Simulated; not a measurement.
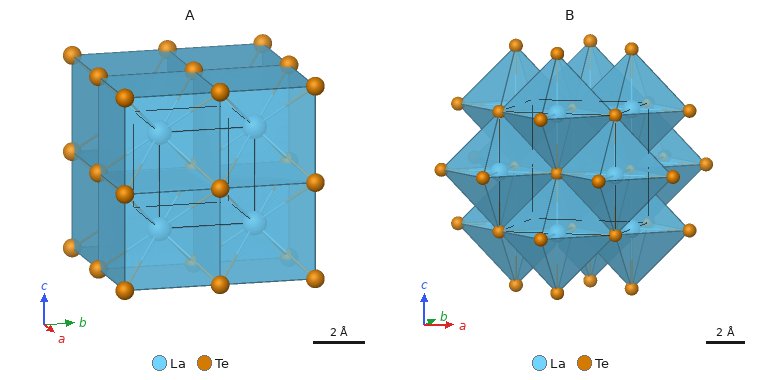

Two structures of LaTe, each relaxed to rest (conventional cells in solid outline, small ones repeated, not to one scale). Method: DFT PBE, scalar-relativistic, plane waves, PAW, without spin polarisation.

> What are A and B?

A: caesium chloride (CsCl, B2) type, Pm-3m. B: rock salt (NaCl type), Fm-3m.

> What is the energy order of the two?

B is lower, by 128 meV/atom at this level of theory (energies at zero smearing). Volumes: A 30.5, B 34.1 Å³/atom.

One or both may be structure types tried for this composition rather than known phases.

Of two timed runs behind this (PBE single point), the shorter took 1.7 s of wall time and the longer 3.7 s, on 2 threads of Arm Neoverse N1 or Arm Neoverse V2. Shared hosts; development build.
